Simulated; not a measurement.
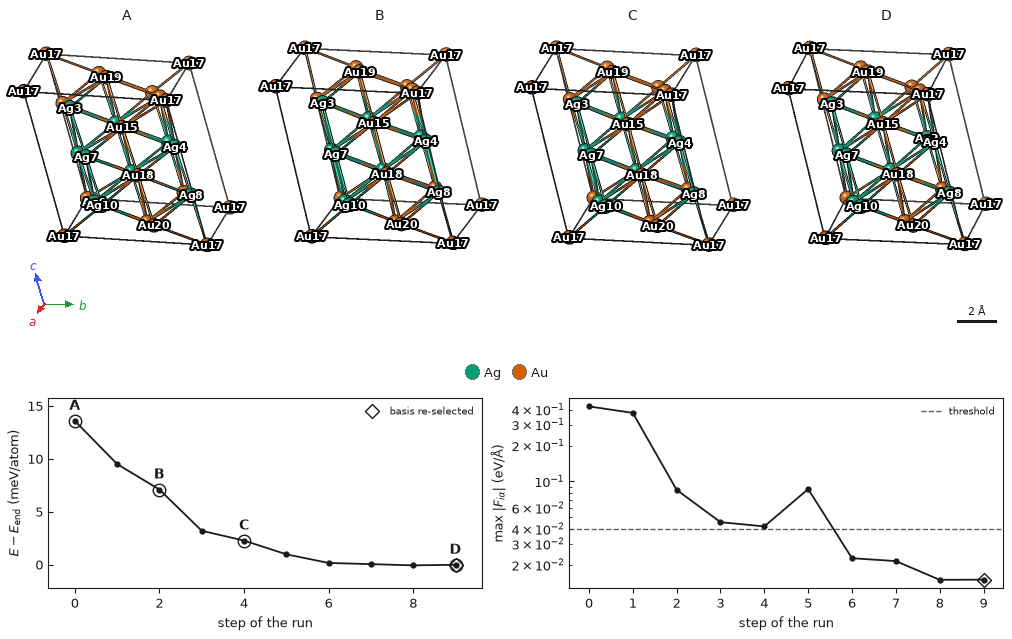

Frames of a relaxation of solid AgAu (a generated structure, set up in P1) (coarse preliminary run), marked on the history of the run. Style: ball-and-stick. Shown: the cell of the calculation, from a free direction.

Case: elements placed on the fcc lattice at random.

All numbers below come from DFT PBE, scalar-relativistic, plane waves, PAW.

The input:
```yaml
crystal:
  lattice:
    - [-6.22867398, 4.15244932, 2.07622466]
    - [6.22867398, 4.15244932, -2.07622466]
    - [-2.07622466, -4.15244932, -6.22867398]
  atoms:
    - { symbol: Ag, position: [0.1986105121, 0.4029196365, 0.6003401747] }
    - { symbol: Ag, position: [0.2523519766, 0.7535055232, 0.5028469909] }
    - { symbol: Ag, position: [0.59633929, 0.2017425341, 0.7966840453] }
    - { symbol: Ag, position: [0.7031475934, 0.8965155031, 0.5978901959] }
    - { symbol: Ag, position: [0.2974942147, 0.0971688745, 0.3971731437] }
    - { symbol: Ag, position: [0.3528379939, 0.4521532072, 0.3050624378] }
    - { symbol: Ag, position: [0.7539823211, 0.2549192769, 0.5015674142] }
    - { symbol: Ag, position: [0.8457428401, 0.9488080023, 0.3031557275] }
    - { symbol: Ag, position: [0.4501363727, 0.151800233, 0.1027137209] }
    - { symbol: Ag, position: [0.9022116834, 0.3056209217, 0.2051834105] }
    - { symbol: Au, position: [0.0493333094, 0.3479851601, 0.9025611343] }
    - { symbol: Au, position: [0.0981597656, 0.7014005426, 0.8048485817] }
    - { symbol: Au, position: [0.5524598283, 0.8543673312, 0.9031577664] }
    - { symbol: Au, position: [0.1517732471, 0.05360152, 0.7025836929] }
    - { symbol: Au, position: [0.6523781828, 0.5493547528, 0.6965382344] }
    - { symbol: Au, position: [0.3940798281, 0.7960784423, 0.195370832] }
    - { symbol: Au, position: [0.003351335, 0.0011274913, 0.002504021] }
    - { symbol: Au, position: [0.799451682, 0.6004364422, 0.4060383579] }
    - { symbol: Au, position: [0.4982885823, 0.5003419788, 0.0009767704] }
    - { symbol: Au, position: [0.9496126936, 0.6484058622, 0.1016519049] }
  symmetry: { detect: false }
basis:
  ecutwfc: 420
kpoints:
  mp_grid: { grid: [2, 2, 2], shift: [0.5, 0.5, 0.5] }
hamiltonian:
  xc: pbe
scf:
  occupations: { method: gaussian, width: 0.1 }
  lower_state_search: "off"
output:
  forces: true
  stress: true
  eigenvalues: true
relax:
  adjacent_minimum: "off"
  f_tol: 0.04
  max_steps: 50
  cell: { stress_tol: 0.3 }
```

Run as
```bash
dft run input.yaml --threads 4 --pin off --max-ram 9216MiB --backend cpu --events-out ev --progress --plain --runs-dir out
```

Q: Describe the path.

A: The atom that moves furthest relative to the cell is Au17 (0.085 Å along [−3 1 0]). By element the largest moves are Au 0.085 Å, Ag 0.076 Å. The drawn cell changes at constant volume: a 7.769 → 7.623 Å (−1.9 %), b 7.769 → 7.538 Å (−3.0 %), c 7.769 → 7.986 Å (+2.8 %), α 106.6° → 103.8°, β 106.6° → 108.5°, γ 115.4° → 114.4°. Some distances before and after: Ag4–Ag7 2.981 → 2.826 Å, Ag4–Au18 2.868 → 3.009 Å, Au12–Au17 2.897 → 3.030 Å, Au15–Au18 2.855 → 2.981 Å. The space group stays P1 (No. 1). The energy falls by 13.6 meV per atom in 8 accepted moves (9 points after the start). The largest force component goes from 0.43 to 0.015 eV/Å. The pressure goes from 0.28 to 0.10 GPa. The SCF was repeated once at an unchanged geometry on a basis and grid sized afresh for the cell, which shifted the energy by 0.1 meV per atom at most. Cost: 64 s on 4 threads of Intel(R) Xeon(R) 6975P-C (Granite Rapids) (shared host), peak memory 1.8 GiB. From step 0 to 2: Au16 moves most (0.11 Å), volume +1.2 %, energy −6.5 meV per atom. From step 2 to 4: Au14 moves most (0.03 Å), volume −1.4 %, energy −4.8 meV per atom. From step 4 to 9: Au15 moves most (0.02 Å), volume +0.3 %, energy −2.3 meV per atom.

Limits of the set-up: the k-point mesh is coarse for a cell with partly filled bands.
